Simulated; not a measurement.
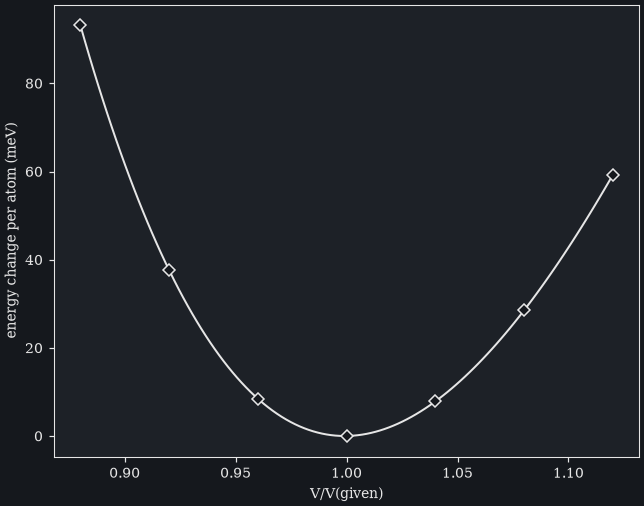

The picture above shows the energy change per atom against V/V(given).

Computed with an electronic-structure code: plane-wave DFT, scalar-relativistic PAW made under PBE with cores redone for the functional, no dispersion; the given relaxed cell is scaled uniformly, energy at zero smearing counts from the unscaled cell, pressure at the given Fermi-Dirac smearing is positive in compression. Level: PBEsol, no spin polarisation.

For which of these solids was it computed?
A. Ti, Fd-3m (No. 227), 21.2 Å³/atom
B. Tl, P6/mmm (No. 191), 28.8 Å³/atom
C. Cu, Pm-3m (No. 221), 13.1 Å³/atom

C, Cu: energy change per atom from 0.00 meV to 93.21 meV, V0 13.13 Å³/atom, B0 124 GPa. The others give: Tl, energy change per atom from 0.00 meV to 67.50 meV, V0 29 Å³/atom, B0 34.7 GPa; Ti, energy change per atom from 0.00 meV to 36.12 meV, V0 20.94 Å³/atom, B0 35.7 GPa.

Cost: 21 timed runs behind this (PBEsol equation of state) took 0.71 to 3.5 s of wall time each (median 1 s), on 2 threads of Arm Neoverse V2 (where recorded). Some hosts were shared, and the program was a development build.
